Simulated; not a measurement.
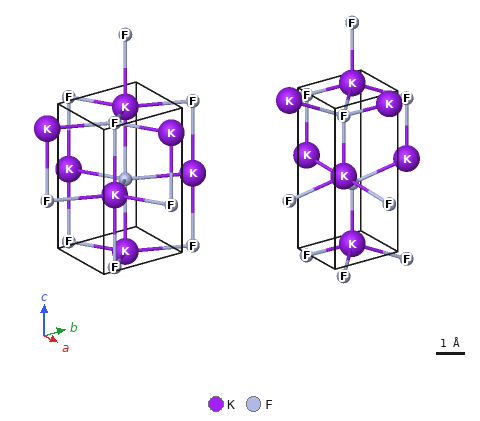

Two geometries of solid KF (a generated structure, set up in P6_3mc), drawn at one scale. One is the start of a relaxation, the other its converged end. A ball-and-stick model of the cell of the calculation, seen slightly off an axis.

Computed with DFT, PBE, PAW with the program's default frozen-core files, scalar-relativistic. (plane-wave cutoff 420 eV; k-point mesh 11 × 11 × 6; occupations fermi dirac; smearing width 0.03 eV; no spin polarisation; cell and atoms relaxed; force threshold 0.005 eV/Å; at most 80 steps)

> Which of the two is the end point?

The left one is the relaxed one. Case: cell and atoms relaxed from a first guess. The largest moves relative to the cell, 0.33 Å, are those of K and F atoms. By element the largest moves are F 0.33 Å, K 0.33 Å. Cell: a = b 3.665 → 4.547 Å (+24.1 %), c 5.973 → 5.375 Å (−10.0 %). Volume +38.6 %. Near-neighbour distances that change, for instance: F–K 3.727 → 2.688 Å, F–K 2.246 → 2.688 Å, F–K 2.242 → 2.625 Å. New near contacts form: F–K (3.73 → 2.69 Å). Bond angles that change, for instance: K–F–K 109.3° → 90.0°, F–K–F 109.3° → 90.0°, F–K–F 109.6° → 120.0°. The space group (tolerance 0.01 Å) goes from P6_3mc (No. 186) to P6_3/mmc (No. 194). The energy falls by 464 meV per atom in 16 accepted moves (21 points after the start). The largest force component goes from 0.018 to under 0.0001 eV/Å. The pressure goes from 22.31 to 0.01 GPa. The line search rejected the trial step at point 13 of the run, counted from 0. At 4 points the geometry stayed and the basis and grid were re-selected for the new cell (energy shift of 62.1 meV per atom at most each time).

Timing: the run behind this (4 atoms in its input) took 2 min on one thread of Intel Xeon Platinum 8559C (Emerald Rapids), with a peak memory of 0.47 GiB. Command: `dft run input.yaml --threads 1 --pin off --max-ram 3072MiB --backend cpu --events-out ev --progress --plain --runs-dir out`. The host was shared, and the program was a development build.
